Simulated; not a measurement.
**Geometry relaxation, with input and output: Zr3S2 (part 1 of 2)**

- system: Zr3S2 (R-3m, 5 atoms in the cell)
- method: DFT PBE, scalar-relativistic, plane waves, PAW, no spin polarisation

The structure was made by swapping elements on the sites of another compound; it need not be a known phase. It belongs to a series of runs on one base structure; here: anti-tetradymite type (R-3m, No. 166). Figures and captions count atoms from 1; the log counts them from 0 in places.

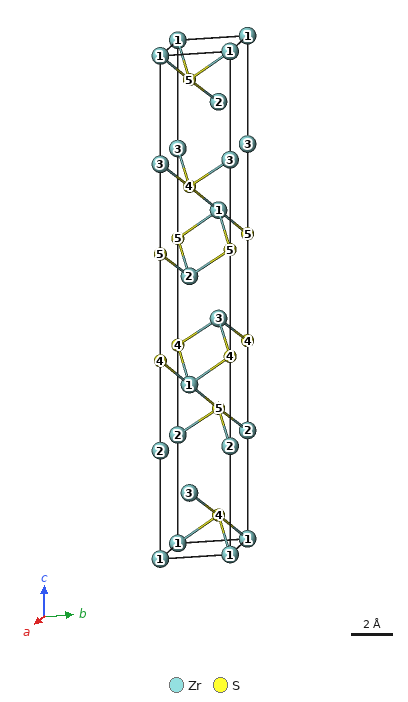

The input geometry (ball-and-stick view of the cell 3 times as large as that of the calculation, set on its symmetry axes, seen slightly off an axis; atoms are numbered from 1 in the order of the input). Near neighbours in the crystal (not all of them lie inside the picture): Zr has 6 S at 2.60 Å; Zr has 3 S at 2.56 Å; S has 6 Zr at 2.56 to 2.60 Å.

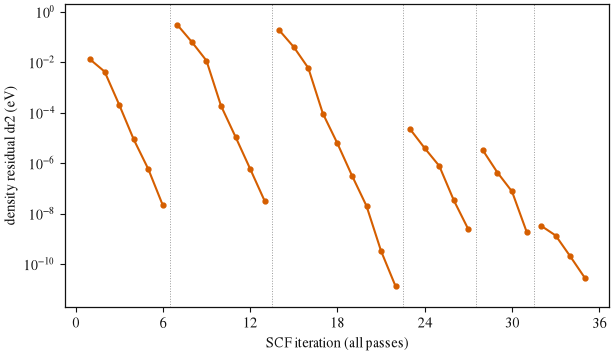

Convergence of the self-consistent field: density residual dr2 against the SCF iteration. The dotted lines part the SCF passes of the relaxation: geometry steps, rejected trials and re-solves on a re-selected basis. The 6 passes take 4 to 9 iterations each, 35 in all.

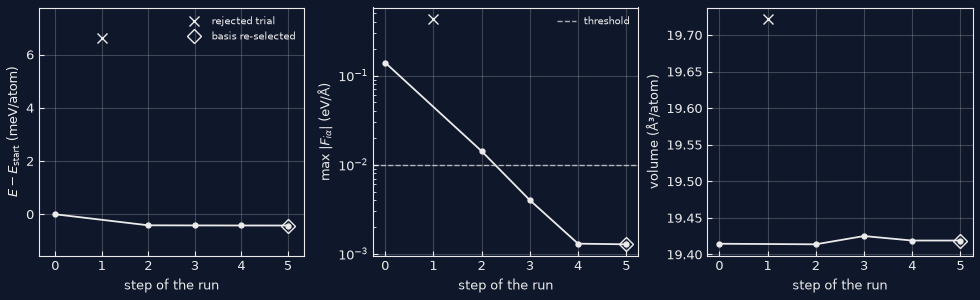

Progress of the relaxation, step by step (the first geometry is step 0 here and step 1 in the log). After 4 geometry steps the energy has fallen by 0.4 meV per atom. The largest force component goes from 0.14 to 0.0013 eV/Å. The pressure goes from 0.00 to −0.01 GPa. The line search rejected the trial step at point 1 (counted from 0) and went back. The largest moves relative to the cell, 0.008 Å, are those of S4 and S5. Largest moves by element: S 0.008 Å, Zr 0.006 Å. Distances before and after: Zr2–S5 2.557 → 2.549 Å, Zr1–S4 2.604 → 2.610 Å. The space group stays R-3m (No. 166). A last SCF at the same geometry on a re-selected plane-wave basis shifts the energy by next to nothing (0.0 meV per atom). (Atoms are counted from 1 in the order of the input.)

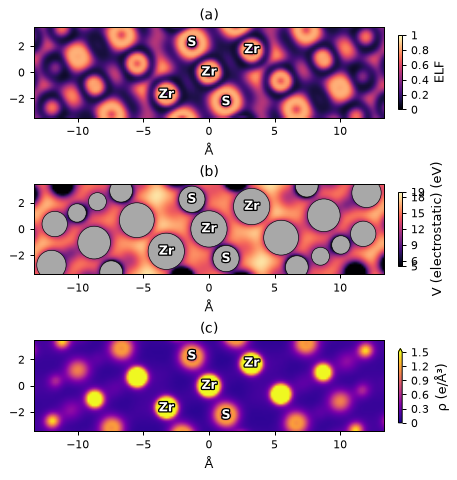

(a) ELF; (b) electrostatic potential (local pseudopotential plus Hartree) felt by an electron; (c) valence electron density on the (111) plane of the conventional cell. Grey discs, where drawn, cover atomic cores. Atoms in the plane: Zr and S. Zr–S (2.61 Å): the density is about 0.35 e/Å³ at the midpoint; the ELF is about 0.25 at the midpoint (no shared pair; the contact is polar). Away from the nuclei the density in this plane falls to 0.08 e/Å³ at its lowest. The strong features right at Zr lie inside the PAW spheres (semicore, d or f shells) and say nothing about bonding. Outside the cores the potential energy rises away from the atoms and is highest about 2.2 Å from the nearest atoms; outside the discs it spans about 12 eV, and its zero is arbitrary. The plotted fields are those of the smooth pseudo-waves, so they aren't physical inside the PAW spheres.

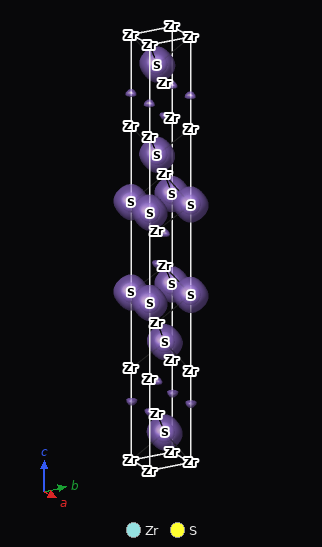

Isosurface of the electron localisation function at 0.75 (purple), seen slightly off an axis. Only the valence region is drawn (cores and ρ < 0.01 e/Å³ removed). Sticks mark near contacts. The outline is the cell set on symmetry axes. Values along some short contacts: Zr–S (2.55 Å): the ELF is about 0.25 at the midpoint; a polar contact without a shared pair, in a metal. Zr–S (2.61 Å): the ELF is about 0.25 at the midpoint (no shared pair; the contact is polar).

The input and output of the run follow.

The input:
```yaml
crystal:
  lattice:
    - [1.8079985615, 1.0438484562, 8.5726284799]
    - [-1.8079985615, 1.0438484562, 8.5726284799]
    - [0.0, -2.0876969124, 8.5726284799]
  atoms:
    - { symbol: Zr, position: [0.0, 0.0, 0.0] }
    - { symbol: Zr, position: [0.2153535771, 0.2153535771, 0.2153535771] }
    - { symbol: Zr, position: [0.7846464229, 0.7846464229, 0.7846464229] }
    - { symbol: S, position: [0.3938829747, 0.3938829747, 0.3938829747] }
    - { symbol: S, position: [0.6061170253, 0.6061170253, 0.6061170253] }
basis:
  ecutwfc: 420
kpoints:
  mp_grid: { grid: [12, 12, 12] }
hamiltonian:
  xc: pbe
scf:
  occupations: { method: gaussian, width: 0.1 }
output:
  forces: true
  stress: true
  eigenvalues: true
  write_density: true
  write_potential: true
  elf: true
  volumetric_format: npy
relax:
  adjacent_minimum: "off"
  f_tol: 0.01
  max_steps: 80
  cell: { stress_tol: 0.05 }
```

Launched with:
```bash
dft run input.yaml --threads 1 --pin off --max-ram 2560MiB --backend cpu --events-out ev --progress --plain --runs-dir out
```

The program's output:
```
basis.fft_grid_basis auto: the FFT boxes are laid along the combinations [[1, -1, 0], [0, 1, 0], [0, -1, 1]] of the cell's own vectors, 3.616, 8.823 and 3.616 Å long. The dense box has 25×60×25 points. Along the cell's own vectors, as sized, it would have 60×60×60, 5.76 times as many. Of the 12 symmetry operations that the crystal satisfies within crystal.symmetry.tolerance (time reversal apart; of a slab, those that keep its plane) the dense box along the cell's own vectors carries 12, and the one as laid loses 8 of those. basis.fft_grid_basis: typed keeps the cell's own vectors: state it where this run's energies or levels are differenced outside the engine with another run's, or held beside a run that keeps those vectors. Those combinations have planes normal to reciprocal vector 3, as the cell's own vectors have. Each planar average written beside output.write_density, output.write_potential has a row for each plane of the box: 25. The volumetric files lie along those combinations, not along the cell's own vectors: a cube or XSF file states them, and fields.json those of NumPy files.
Engine: dft, x86_64-unknown-linux-gnu
Pseudopotentials: kind: paw
Pseudopotential: Zr, paw, valence charge 12, recommended cutoff 420 eV (normal), Zr.paw
Pseudopotential: S, paw, valence charge 6, recommended cutoff 420 eV (normal), S.paw
Functional definition: PBE
  parameter kappa = 0.804
  parameter beta = 0.06672455060314922
  exchange = pbe_x(kappa = kappa, mu = beta*pi^2/3)
  correlation = pbe_c(beta = beta)
Crystal: 5 atoms, lattice volume = 97.074 Å³
Basis set: ecut = 420 eV, 1853 PW (Γ), FFT grids on a1−a2, a2, −a2+a3, exchange–correlation on 50×120×50 points (8 copies of the dense FFT grid, shifted against one another)
Bands: 29, of which v1, the nominal top of the filled ones, is band 24 counted from 1 (23 counted from 0)
Symmetry: 12 space group operations
Space group: R-3m (ITA 166), of the structure as read, at distance tolerance 4.6e-5 Å
k-points: 189 of 1728
Non-local potential: Zr, projectors of the file, l = 0: 3, l = 1: 2, l = 2: 2, l = 3: 2
Non-local potential: S, projectors of the file, l = 0: 2, l = 1: 2, l = 2: 2
PAW form: soft (Blöchl's): semilocal exchange-correlation on the pseudo side does not see the compensation charge
PAW one-centre angular grid: Zr, 590 points (default); XC on 64 Gauss nodes
PAW one-centre angular grid: S, 110 points (default); XC on 64 Gauss nodes
Initial density: superposition of atomic densities (neutral atoms: chi_scale 0, normalization atom), corrected by the library's trained network
Initial wavefunctions: pseudopotential atomic-orbital guess
Functional: x = pbe(κ = 0.804, μ = 0.2195149727645171), c = pbe(β = 0.06672455060314922)
SCF iter   1: F=—  HF=-14361.603151 eV  |F-HF|=—  |Δ(HF+E_count)|=         —  Δρ=3.41e-3  dr2=1.31e-2  ethr=1.77e-3  ⟨swp⟩=5.2  Hψ=22729  notcnv=0
preconditioner: auto → Kerker (q_TF=auto, 2.426 Å⁻¹)  [metal: Δε(μ)=0.005 eV  Ē_g=7.056 eV  σ=0.100 eV  W_gap=0.03  n_scr=30 (ndim 8)  ℏωp=18.5 eV  f_vac=0.000  D(μ)=3.31/eV (n_scr^D=30)]
SCF iter   2: F=—  HF=-14361.599359 eV  |F-HF|=—  |Δ(HF+E_count)|=   3.79e-3  Δρ=2.01e-3  dr2=4.31e-3  ethr=2.72e-5  ⟨swp⟩=1.3  Hψ=7767  notcnv=0
SCF iter   3: F=—  HF=-14361.599378 eV  |F-HF|=—  |Δ(HF+E_count)|=   1.82e-5  Δρ=3.81e-4  dr2=2.11e-4  ethr=8.99e-6  ⟨swp⟩=2.5  Hψ=8592  notcnv=0
SCF iter   4: F=—  HF=-14361.599350 eV  |F-HF|=—  |Δ(HF+E_count)|=   2.77e-5  Δρ=8.16e-5  dr2=8.87e-6  ethr=4.39e-7  ⟨swp⟩=2.1  Hψ=7907  notcnv=0
SCF iter   5: F=—  HF=-14361.599396 eV  |F-HF|=—  |Δ(HF+E_count)|=   4.63e-5  Δρ=2.03e-5  dr2=5.95e-7  ethr=1.85e-8  ⟨swp⟩=2.2  Hψ=8750  notcnv=0
SCF iter   6: F=-14361.599396 eV  HF=-14361.599396 eV  |F-HF|=6.71e-10  |Δ(HF+E_count)|=  8.06e-10  Δρ=4.42e-6  dr2=2.17e-8  ethr=2.08e-10  ⟨swp⟩=10.3  Hψ=38213  notcnv=0
SCF 1 converged in 6 iterations: F = -14361.599396 eV  dr2 = 2.17e-8
  greatest PAW one-centre occupation: 0.996 electrons in one spin orbital (limit 2), on the Zr atom at site 2 (counted from 0), in its partial waves of l = 0
relax step   1: F+E_penalty+E_count = -14361.59939628 eV  Δ(F+E_penalty+E_count) = +0.000e0 eV  max|allowed force component| = 1.399e-1 eV/Å  Δτ_max = 0.0000 Å  P = +0.003 GPa  Ω = 97.074 Å³  (6 SCF iters, dr2 threshold 1.00e-7 eV, accepted)
Crystal: 5 atoms, lattice volume = 98.611 Å³
Basis set: ecut = 420 eV, 1895 PW (Γ), FFT grids on a1−a2, a2, −a2+a3, exchange–correlation on 50×120×50 points (8 copies of the dense FFT grid, shifted against one another)
Initial density: handed on by an earlier stage of this run
Initial wavefunctions: those handed on with the density
iter 1 solved again at ethr=6.54e-4 eV; its pass at ethr=3.10e-3 eV (dr2=3.14e-1 eV) is discarded
SCF iter   1: F=—  HF=-14361.596323 eV  |F-HF|=—  |Δ(HF+E_count)|=         —  Δρ=5.56e-3  dr2=3.05e-1  ethr=6.54e-4  ⟨swp⟩=1.0  Hψ=29404  notcnv=0
preconditioner: auto → Kerker (q_TF=auto, 2.420 Å⁻¹)  [metal: Δε(μ)=0.004 eV  Ē_g=7.060 eV  σ=0.100 eV  W_gap=0.03  n_scr=30 (ndim 8)  ℏωp=18.3 eV  f_vac=0.000  D(μ)=3.47/eV (n_scr^D=30)]
SCF iter   2: F=—  HF=-14361.575986 eV  |F-HF|=—  |Δ(HF+E_count)|=   2.03e-2  Δρ=2.75e-3  dr2=6.40e-2  ethr=6.35e-4  ⟨swp⟩=1.3  Hψ=5600  notcnv=0
SCF iter   3: F=—  HF=-14361.567826 eV  |F-HF|=—  |Δ(HF+E_count)|=   8.16e-3  Δρ=1.07e-3  dr2=1.17e-2  ethr=1.33e-4  ⟨swp⟩=2.0  Hψ=5918  notcnv=0
SCF iter   4: F=—  HF=-14361.566199 eV  |F-HF|=—  |Δ(HF+E_count)|=   1.63e-3  Δρ=2.79e-4  dr2=1.90e-4  ethr=2.44e-5  ⟨swp⟩=2.0  Hψ=6418  notcnv=0
SCF iter   5: F=—  HF=-14361.566195 eV  |F-HF|=—  |Δ(HF+E_count)|=   4.30e-6  Δρ=7.92e-5  dr2=1.11e-5  ethr=3.95e-7  ⟨swp⟩=2.0  Hψ=7118  notcnv=0
SCF iter   6: F=—  HF=-14361.566194 eV  |F-HF|=—  |Δ(HF+E_count)|=   1.19e-6  Δρ=2.06e-5  dr2=6.09e-7  ethr=2.31e-8  ⟨swp⟩=2.0  Hψ=7316  notcnv=0
SCF iter   7: F=-14361.566194 eV  HF=-14361.566194 eV  |F-HF|=1.85e-8  |Δ(HF+E_count)|=   9.17e-8  Δρ=3.80e-6  dr2=3.22e-8  ethr=1.04e-9  ⟨swp⟩=10.6  Hψ=39205  notcnv=0
the search or the solves at the SCF's close seem to have found levels that the self-consistency loop had missed (the run counts 1). By its estimate they hold under 1e-12 electrons; where the run keeps them, the occupations were computed again with them
SCF 2 converged in 7 iterations: F = -14361.566194 eV  dr2 = 3.22e-8
relax step   2: F+E_penalty+E_count = -14361.56619373 eV  Δ(F+E_penalty+E_count) = +3.320e-2 eV  max|allowed force component| = 4.340e-1 eV/Å  Δτ_max = 0.0558 Å  P = -1.412 GPa  Ω = 98.611 Å³  energy of the carried Pulay correction = -2.318e-4 eV  (7 SCF iters, dr2 threshold 5.00e-7 eV, rejected (line search))
Crystal: 5 atoms, lattice volume = 97.070 Å³
iter 1 solved again at ethr=3.79e-4 eV; its pass at ethr=3.10e-3 eV (dr2=1.82e-1 eV) is discarded
SCF iter   1: F=—  HF=-14361.620703 eV  |F-HF|=—  |Δ(HF+E_count)|=         —  Δρ=4.60e-3  dr2=1.88e-1  ethr=3.79e-4  ⟨swp⟩=1.0  Hψ=28913  notcnv=0
preconditioner: auto → Kerker (q_TF=auto, 2.426 Å⁻¹)  [metal: Δε(μ)=0.004 eV  Ē_g=7.010 eV  σ=0.100 eV  W_gap=0.02  n_scr=30 (ndim 8)  ℏωp=18.5 eV  f_vac=0.000  D(μ)=3.33/eV (n_scr^D=30)]
SCF iter   2: F=—  HF=-14361.607562 eV  |F-HF|=—  |Δ(HF+E_count)|=   1.31e-2  Δρ=2.28e-3  dr2=4.07e-2  ethr=3.79e-4  ⟨swp⟩=1.3  Hψ=5610  notcnv=0
SCF iter   3: F=—  HF=-14361.602309 eV  |F-HF|=—  |Δ(HF+E_count)|=   5.25e-3  Δρ=8.22e-4  dr2=5.97e-3  ethr=8.49e-5  ⟨swp⟩=2.0  Hψ=5984  notcnv=0
SCF iter   4: F=—  HF=-14361.601425 eV  |F-HF|=—  |Δ(HF+E_count)|=   8.84e-4  Δρ=2.07e-4  dr2=9.40e-5  ethr=1.24e-5  ⟨swp⟩=2.0  Hψ=6235  notcnv=0
SCF iter   5: F=—  HF=-14361.601469 eV  |F-HF|=—  |Δ(HF+E_count)|=   4.36e-5  Δρ=5.83e-5  dr2=6.15e-6  ethr=1.96e-7  ⟨swp⟩=2.0  Hψ=7021  notcnv=0
SCF iter   6: F=—  HF=-14361.601469 eV  |F-HF|=—  |Δ(HF+E_count)|=   4.81e-7  Δρ=1.53e-5  dr2=3.28e-7  ethr=1.28e-8  ⟨swp⟩=2.0  Hψ=7369  notcnv=0
SCF iter   7: F=—  HF=-14361.601469 eV  |F-HF|=—  |Δ(HF+E_count)|=   2.30e-7  Δρ=2.85e-6  dr2=2.04e-8  ethr=6.84e-10  ⟨swp⟩=2.0  Hψ=7816  notcnv=0
SCF iter   8: F=—  HF=-14361.601469 eV  |F-HF|=—  |Δ(HF+E_count)|=  7.49e-10  Δρ=5.57e-7  dr2=3.35e-10  ethr=4.24e-11  ⟨swp⟩=1.9  Hψ=6278  notcnv=0
SCF iter   9: F=-14361.601469 eV  HF=-14361.601469 eV  |F-HF|=0.00e0  |Δ(HF+E_count)|=  8.37e-11  Δρ=1.10e-7  dr2=1.33e-11  ethr=1.00e-12  ⟨swp⟩=6.8  Hψ=27852  notcnv=0
SCF 3 converged in 9 iterations: F = -14361.601469 eV  dr2 = 1.33e-11
```

Run time: the PBE cell relaxation behind this (5 atoms in its input) needed 7 min on one thread of Intel Xeon at 2.5 GHz (Skylake/Cascade Lake), with a peak memory of 0.7 GiB. The host was shared, and the program was a development build.
